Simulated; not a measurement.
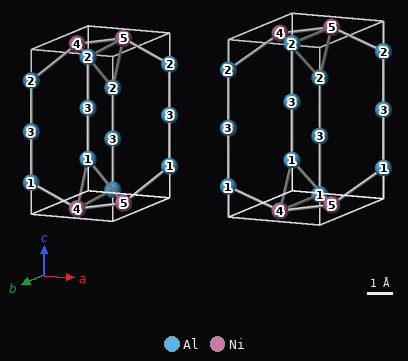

Two geometries of a crystal of Al3Ni2 (a generated structure, set up in P6/mmm) (coarse preliminary run), drawn at one scale. One is the start of a relaxation, the other its converged end. Style: ball-and-stick. Shown: the cell of the calculation, from a free direction.

All numbers below come from DFT PBE, scalar-relativistic, plane waves, PAW. (plane-wave cutoff 420 eV; k-point mesh 6 × 6 × 4; occupations gaussian; smearing width 0.1 eV; collinear spin; cell and atoms relaxed; force threshold 0.04 eV/Å; at most 70 steps)

**Which of the two is the end point?**

The right one is the relaxed one. The largest moves relative to the cell, 0.15 Å, are those of Al1 and Al2. Al1 goes along −c. Ni stays in place. The drawn cell changes as follows: a = b 3.410 → 3.825 Å (+12.2 %), c 7.283 → 7.844 Å (+7.7 %); the volume changes by +35.5 %. Near-neighbour distances that change, for instance: Al1–Al3 2.253 → 2.577 Å, Ni4–Ni5 1.969 → 2.208 Å, Al1–Ni4 2.409 → 2.585 Å, Al1–Al2 2.777 → 2.689 Å. The space group stays P6/mmm (No. 191). After 5 accepted moves (7 points after the start) the energy has fallen by 2.802 eV per cell of the calculation. Largest force component: 0.67 eV/Å at the start, 0.011 eV/Å at the end. The pressure goes from 43.38 to 0.22 GPa. At 2 points the geometry stayed and the basis and grid were re-selected for the new cell (energy shift of 74.6 meV per cell of the calculation at most each time). The program noted that the starting moments weren't kept. The run may lie on a higher electronic state than the lowest, so the end point isn't shown to be the ground-state structure.

Run time: the PBE cell relaxation behind this (5 atoms in its input) needed 2.3 min of wall time on one thread of Arm Neoverse V1, with a peak memory of 0.39 GiB. The command was `dft run input.yaml --threads 1 --pin off --max-ram 2560MiB --backend cpu --events-out ev --progress --plain --runs-dir out`. The host was shared, so the time is rough. The program was a development build.
